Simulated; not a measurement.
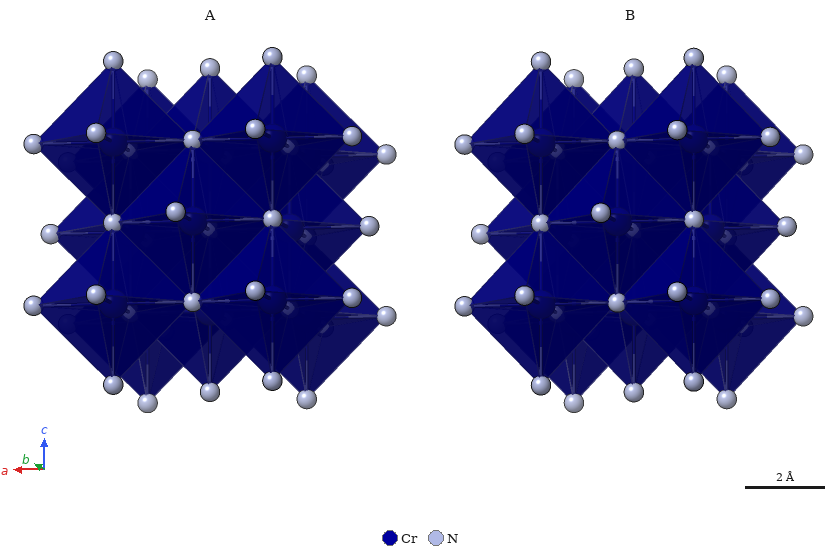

Two geometries of crystalline CrN (a generated structure, set up in Fm-3m): one is the relaxed structure, the other was perturbed away from it. A polyhedral model of the conventional cell (4 times the calculation's cell), seen from a free direction. Lengths and directions refer to the drawn axes.

Level of theory: DFT, PBE, PAW with the program's default frozen-core files, scalar-relativistic. Settings: plane-wave cutoff 420 eV; k-point mesh 13 × 13 × 13; occupations fermi dirac; smearing width 0.08 eV; collinear spin.

Q: Which is the distorted one, and what does the distortion cost?

A: Structure B is the perturbed one. The cell is strained by 0.0 % along c and −4.0 % across it (volume −7.8 %), the atoms keeping their fractional coordinates. No relaxation follows. Among the bonded contacts that change: Cr–N 2.073 → 1.990 to 2.073 Å. The space group (tolerance 0.01 Å) goes from Fm-3m (No. 225) to I4/mmm (No. 139). Energy change: +46.6 meV per atom. The pressure goes from 0.0 to 19.1 GPa. The principal stresses (compression positive) are 8.9 GPa along c and 24.2 GPa across it. All forces vanish by symmetry. The absolute magnetisation per cell goes from 2.52 to 2.03 μB (net moment 2.47 and 1.98 μB).

Time and hardware: of two timed runs behind this (inputs of 2 atoms), the shorter needed 6.2 s of wall time and the longer 13 s, on one thread (processor not recorded). The program was a development build.
